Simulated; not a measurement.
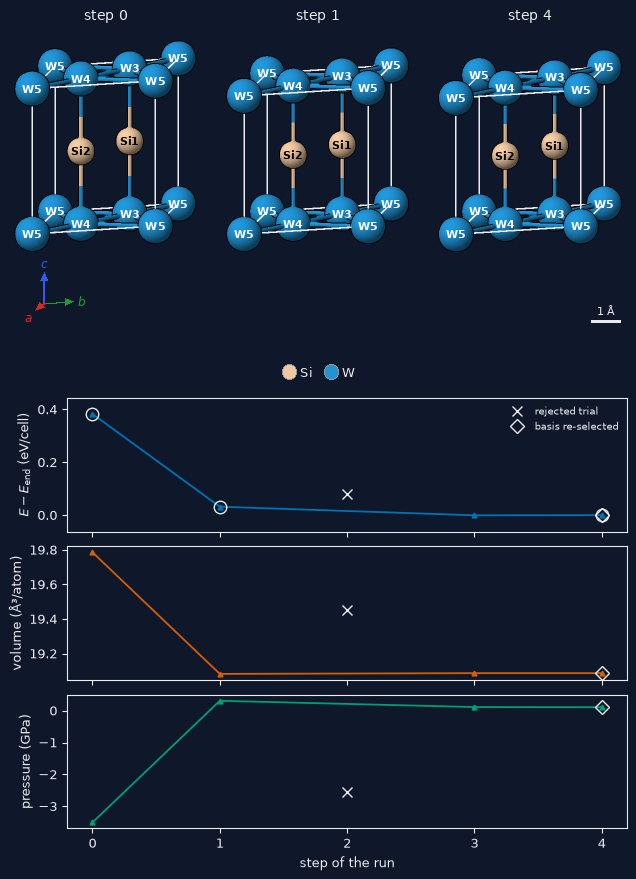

Frames of a relaxation of crystalline Si2W3 (a generated structure, set up in P6/mmm) (coarse preliminary run), marked on the history of the run. The picture is a ball-and-stick view of the cell of the calculation, seen slightly off an axis.

All numbers below come from an electronic-structure code, DFT PBE, scalar-relativistic, plane waves, PAW.

The input:
```yaml
crystal:
  lattice:
    - [4.66335327, 0.0, 0.0]
    - [-2.33167663, 4.0385824, 0.0]
    - [0.0, 0.0, 5.25284554]
  atoms:
    - { symbol: Si, position: [0.33333333, 0.66666667, 0.5] }
    - { symbol: Si, position: [0.66666667, 0.33333333, 0.5] }
    - { symbol: W, position: [0.33333333, 0.66666667, 0.0] }
    - { symbol: W, position: [0.66666667, 0.33333333, 0.0] }
    - { symbol: W, position: [0.0, 0.0, 0.0] }
basis:
  ecutwfc: 420
kpoints:
  mp_grid: { grid: [6, 6, 4] }
hamiltonian:
  xc: pbe
scf:
  occupations: { method: gaussian, width: 0.1 }
  lower_state_search: "off"
output:
  forces: true
  stress: true
  eigenvalues: true
relax:
  adjacent_minimum: "off"
  f_tol: 0.04
  max_steps: 70
  cell: { stress_tol: 0.4 }
```

Launched with:
```bash
dft run input.yaml --threads 1 --pin off --max-ram 2560MiB --backend cpu --events-out ev --progress --plain --runs-dir out
```

What happens along the run?

Answer. No atom moves by more than 0.005 Å relative to the cell. The volume changes by −3.5 %, with a = b 4.663 → 4.729 Å (+1.4 %), c 5.253 → 4.928 Å (−6.2 %). Some distances before and after: Si1–W3 2.626 → 2.464 Å, W3–W4 2.692 → 2.730 Å. The space group stays P6/mmm (No. 191). Over 2 accepted moves (4 points after the start) the energy falls by 0.383 eV per cell of the calculation. All forces vanish by symmetry, so only the cell relaxes. Pressure: −3.51 GPa at the start and 0.11 GPa at the end. The line search rejected the trial step at point 2 of the run, counted from 0. The SCF was repeated once at an unchanged geometry on a basis and grid sized afresh for the cell, which shifted the energy by 0.6 meV per cell of the calculation at most. Cost: 20 s on 1 thread of Intel(R) Xeon(R) Platinum 8259CL CPU @ 2.50GHz (Skylake/Cascade Lake) (shared host), peak memory 0.44 GiB. Energy changes below include the shifts from bases selected anew. From step 0 to 1: volume −3.6 %, energy −0.351 eV per cell of the calculation. From step 1 to 4: energy −31.9 meV per cell of the calculation.
